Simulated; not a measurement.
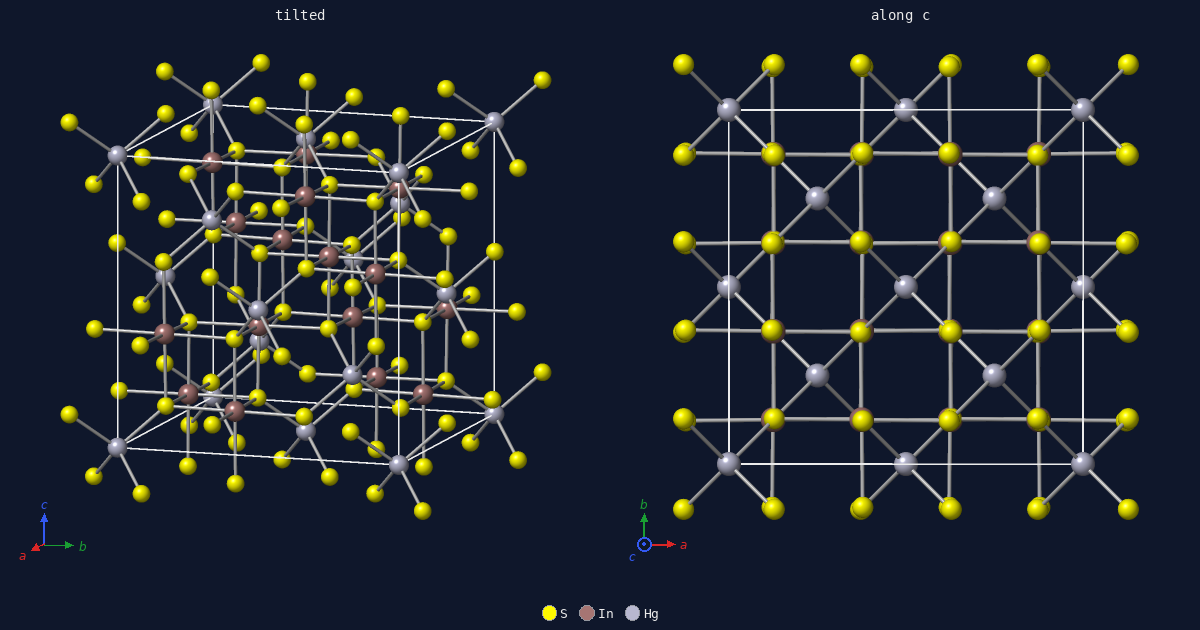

Crystal structure, ball-and-stick style, seen slightly off an axis and along the c axis. The conventional unit cell is outlined; an atom on or near a face, edge or corner is repeated at each equivalent position. A few atoms beyond the faces are included.

In₂HgS₄, space group Fd-3m (No. 227), a = 10.93 Å, b = 10.93 Å, c = 10.93 Å, α = 90.00°, β = 90.00°, γ = 90.00°.

Level of theory and settings: DFT, PAW plane waves, r2SCAN, plane-wave cutoff 500 eV, k-points about 0.25 Å⁻¹ apart, Methfessel-Paxton smearing of 0.016 eV, no spin polarisation.

### What is the band gap, if any?

A semiconductor at this level, with a gap of 0.71 eV on the k-mesh (the true edges may lie between mesh points, so the gap can be somewhat smaller).

### Would the cell expand or shrink if it could?

The computed pressure is -0.4 GPa (stretched: it would shrink).

Note that this is a generated cell, made by putting these elements into a known structure type (the compound may or may not exist in this form), and that it hasn't been relaxed. It went into a calculation with the program.

At this level of theory the cell isn't at rest (force components up to 1.2 eV/Å), so its distances can differ from those at equilibrium, the more so the softer the solid.

The run behind this (14 atoms in its input) took 4.9 min on one thread (processor not recorded). The program was a development build.
